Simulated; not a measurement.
System: Ga.

Computed with an electronic-structure code: a formula put on the sites of a structure type, uncorrected energy per atom over the elements' standard states (H N O F Cl as gases), plane-wave PAW DFT, cell and atoms relaxed at 0 K and 0 GPa, spin start parallel or as listed, metals to 4 meV/atom. Level: PBE, no spin polarisation.

- wave cutoff: 420 eV

The names give the starting types; a cell can relax into another structure.

What does the calculation give for the energy above the element's standard state of each starting structure type? The cases: diamond type; omega type; beta-tin type; trigonal selenium type.

The lowest is omega type, at 0.040 eV/atom; the next, trigonal selenium type, is 0.010 eV/atom higher. In rising order: omega type (0.040), trigonal selenium type (0.050), beta-tin type (0.059), diamond type (0.281), in eV/atom. The volume per atom, in Å³, is 25.39 for diamond type, 19.25 for omega type, 19.65 for beta-tin type and 19.90 for trigonal selenium type. The final space group number is 227 for diamond type, 191 for omega type, 141 for beta-tin type and 166 for trigonal selenium type.

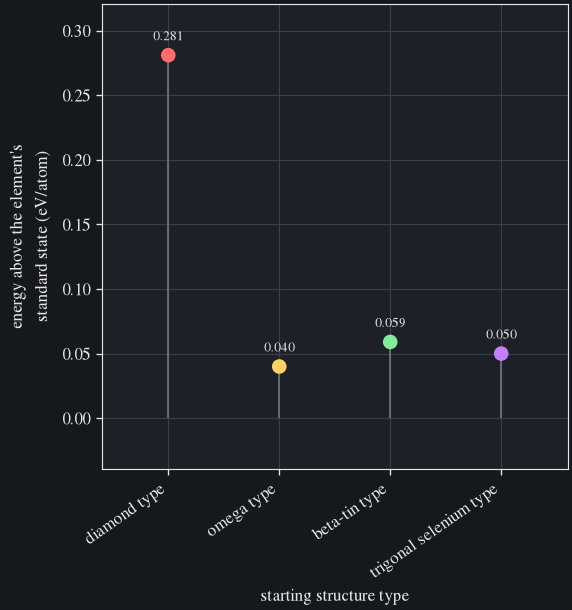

Cost: 4 timed runs behind this (PBE cell relaxation) needed 12 s to 3.5 min of wall time each, on one thread (processor not recorded). The program was a development build.
